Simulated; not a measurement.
Consider Fe.

Input

```
crystal:
  lattice:
    - [2.2879948557, 0.0, 0.0]
    - [0.0, 2.2879948557, 0.0]
    - [0.0, 0.0, 2.2879948557]
  atoms:
    - { symbol: Fe, position: [0.0, 0.0, 0.0] }
hamiltonian:
  xc: rpbe
  pseudopotentials:
    kind: paw
    paw:
      Fe: "pseudopotentials/Fe.paw"
basis:
  ecutwfc: 420
  fft_grid_basis: typed
kpoints:
  mp_grid: { grid: [15, 15, 15], shift: [0, 0, 0] }
magnetization:
  spin_polarized: false
scf:
  occupations: { method: fermi_dirac, width: 0.1 }
  lower_state_search: "off"
output:
  stress: true
  write_density: true
  write_potential: true
  elf: true
  volumetric_format: npy
```

Launched as:

```sh
dft run input.yaml --threads 2 --pin off --max-ram 5120MiB --backend cpu --events-out ev --progress --plain --runs-dir out
```

Below, planes, directions and counts refer to the conventional cell (a = 2.29 Å, b = 2.29 Å, c = 2.29 Å, α = 90.00°, β = 90.00°, γ = 90.00°).

Space group Pm-3m; set up as Fe, simple cubic; a generated structure, not necessarily the stable one; a base cell at its own volume; computed without spin polarisation.

All numbers below come from DFT, RPBE, plane waves (420 eV) with PAW, scalar-relativistic.

What will maps of the valence pseudo-density and electron localisation function show?

Answer. Fe–Fe (2.29 Å): ρ is about 0.48 e/Å³ halfway; the ELF is about 0.25 at the midpoint: no localised pair shows between them.

Metal or insulator at this level of theory?

Answer. It is metallic or semimetallic at this level of theory: no gap opens.

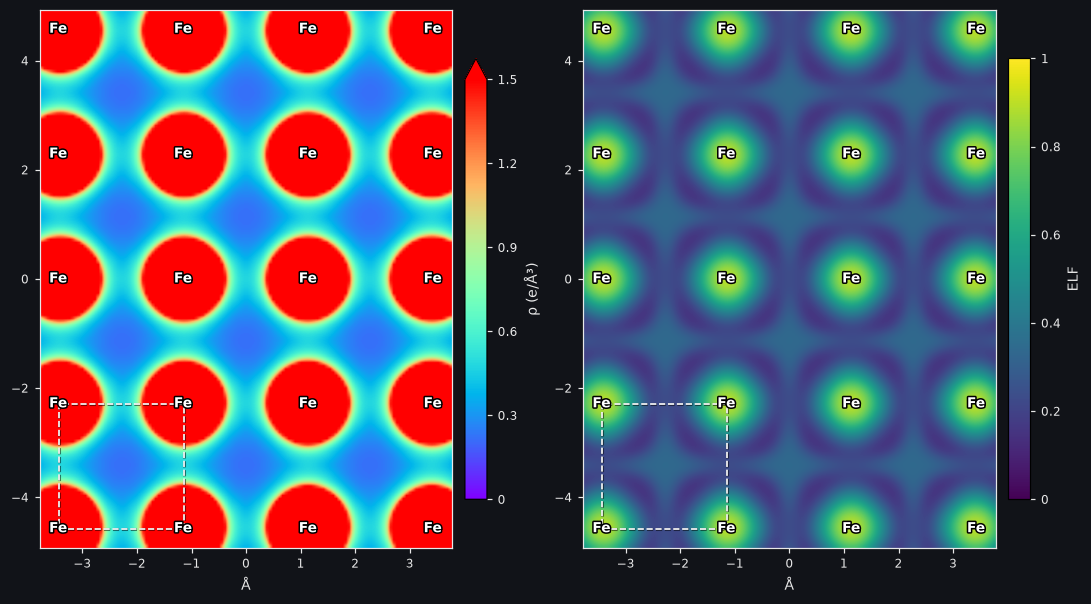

Computed valence pseudo-density and electron localisation function on the (010) plane of the conventional cell, in this order. 

Run time: the RPBE equation of state behind this took 0.73 s of wall time on 2 threads of Intel Xeon Platinum 8375C (Ice Lake). The host was shared, and the program was a development build.
